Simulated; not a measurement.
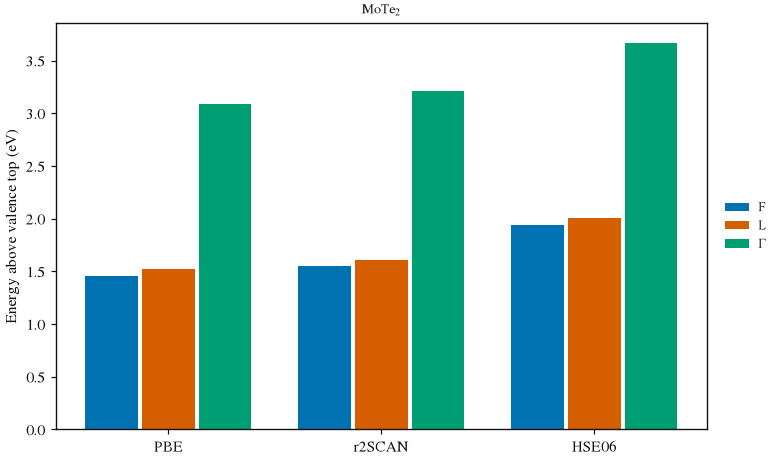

Lowest conduction level at each named k point, counted from the valence-band top at Z, by several methods on one cell of MoTe2, space group R3m (No. 160), 3 atoms in the primitive cell, relaxed with r2SCAN+rVV10, then under −2.5 % hydrostatic strain; a = 3.458 Å, c = 20.780 Å (hexagonal axes). All runs are without spin-orbit coupling and carry no moments. The names follow the standardised cell of this lattice; in reduced coordinates of the cell that was run, F is (−0.5, 0, −0.5), L is (0, 0, −0.5) and Z is (−0.5, −0.5, −0.5). The cell is at 6 GPa in PBE. The smallest gap lies off these points.

Does HSE06 shift these levels rigidly from PBE?

Answer. The shifts are +0.48 eV at F, +0.49 eV at L and +0.58 eV at Γ, and at points that aren't plotted +0.61 eV (Z): over the named points that both runs hold, a spread of 0.13 eV on a mean of 0.54 eV, so one shift describes them only roughly.

How do the methods rank at F?

Answer. From low to high: PBE 1.46, r2SCAN 1.55, HSE06 1.94 eV.

```
method  program  F (eV)  L (eV)  Γ (eV)
   PBE  unnamed    1.46    1.52    3.09
r2SCAN  unnamed    1.55    1.61    3.21
 HSE06  unnamed    1.94    2.01    3.67
```

Settings. PBE: built-in PAW set, 8×8×8 k mesh, 420 eV cutoff, Fermi-Dirac smearing of 0.02 eV. r2SCAN: built-in PAW set, 8×8×8 k mesh, 500 eV cutoff, fixed occupations. HSE06: built-in PAW set, 6×6×6 k mesh, 420 eV cutoff, fixed occupations.

Spin-orbit coupling is left out, which matters for Te and Mo. The cell was built by a generator and needn't be a form met in nature. LDA, GGA and most meta-GGA functionals understate gaps. r2SCAN and HSE06: the PAW data sets were made with another functional. HSE06: the k mesh is thin for exact exchange. Over all k points computed the smallest gap is 0.73 eV in PBE, 0.85 eV in r2SCAN and 1.13 eV in HSE06, from the valence top at Z to the conduction bottom at a point off the named ones. The names follow the standardised cell of this lattice; in reduced coordinates of the cell that was run, Z is (−0.5, −0.5, −0.5).

Wall times with 3 atoms in the input: PBE single point, 8 s; r2SCAN single point, 19 s; HSE06 single point, 7.2 min. They ran on 2 threads (processor not recorded). This isn't a like-for-like benchmark. The program was a development build.
